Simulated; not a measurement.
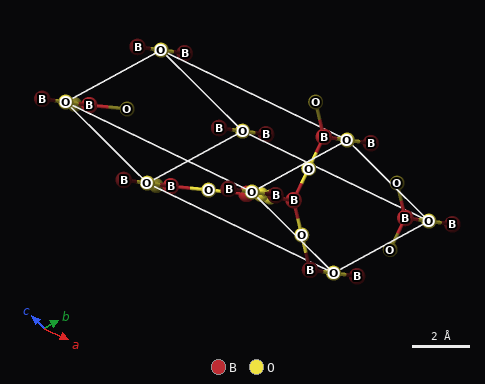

Drawn in the ball-and-stick manner and seen slightly off an axis. The outline marks the simulation cell. Outside the box, the atoms bonded to those within are drawn, in fainter colours.

Input for the calculation:
```yaml
crystal:
  lattice:
    - [-2.364185257, 2.364185257, 8.114740232]
    - [2.364185257, -2.364185257, 8.114740232]
    - [2.364185257, 2.364185257, -8.114740232]
  atoms:
    - { symbol: B, position: [0.0835960462, 0.0835960462, 0.0] }
    - { symbol: B, position: [0.8335960462, 0.3335960462, 0.5] }
    - { symbol: B, position: [0.9164039538, 0.9164039538, 0.0] }
    - { symbol: B, position: [0.6664039538, 0.1664039538, 0.5] }
    - { symbol: O, position: [0.0, 0.0, 0.0] }
    - { symbol: O, position: [0.375, 0.125, 0.25] }
    - { symbol: O, position: [0.875, 0.125, 0.75] }
    - { symbol: O, position: [0.875, 0.125, 0.25] }
    - { symbol: O, position: [0.875, 0.625, 0.75] }
    - { symbol: O, position: [0.75, 0.25, 0.5] }
basis:
  ecutwfc: 420
kpoints:
  mp_grid: { grid: [8, 8, 8] }
  band_path:
    path:
      - [[0.0, 0.0, 0.0], [0.0, 0.0, 0.5], [0.25, 0.25, 0.25], [0.0, 0.5, 0.0], [0.0, 0.0, 0.0], [0.5, 0.5, -0.5], [0.27122041, 0.72877959, -0.27122041]]
      - [[-0.27122041, 0.27122041, 0.27122041], [0.0, 0.0, 0.0]]
      - [[0.0, 0.0, 0.5], [-0.04244082, 0.04244082, 0.5]]
      - [[0.5, 0.5, -0.04244082], [0.5, 0.5, -0.5]]
    npoints: 14
hamiltonian:
  xc: pbe
scf:
  occupations: { method: gaussian, width: 0.02 }
  n_extra_bands: 25
output:
  forces: true
  stress: true
  eigenvalues: true
  populations: true
  dos: { projected: true, de: 0.02, nscf_kmesh: { grid: [12, 12, 12] } }
  bader: true
  write_density: true
  write_potential: true
  elf: true
  volumetric_format: npy
```
Run as:
```sh
dft run input.yaml --threads 1 --pin off --max-ram 2560MiB --backend cpu --events-out ev --progress --plain --runs-dir out
```

Setup: DFT PBE, scalar-relativistic, plane waves, PAW; wavefunction cutoff 420 eV, an 8×8×8 k-point grid, Gaussian smearing of 0.02 eV, no spin polarisation.

What are the atomic charges by Bader's partition?

B +2.40 e; O -1.60 e.

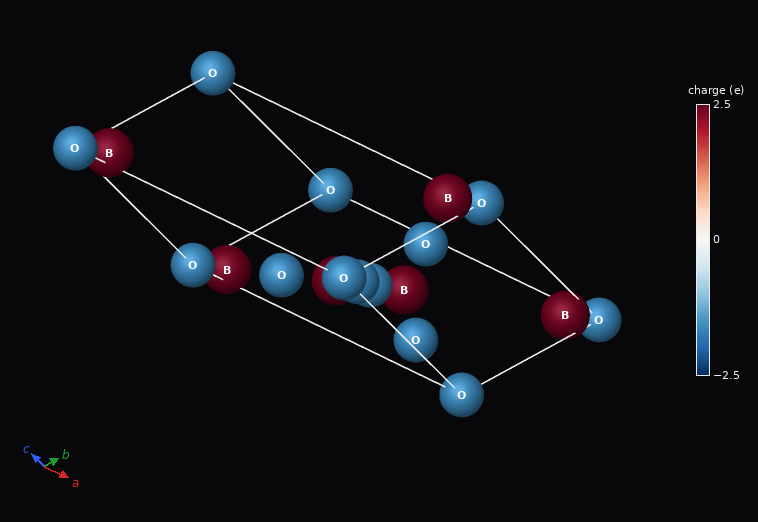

The atoms coloured by those charges.

Provenance: a structure type filled with these elements by a generator (whether the compound takes this form wasn't checked). Earlier steps of the study may have refined or changed the cell and positions. It went into a calculation with the program.

Timing: the PBE single point behind this (10 atoms in its input) took 3.7 min on one thread of Arm Neoverse V1, with a peak memory of 0.98 GiB. The host was shared, and the program was a development build.
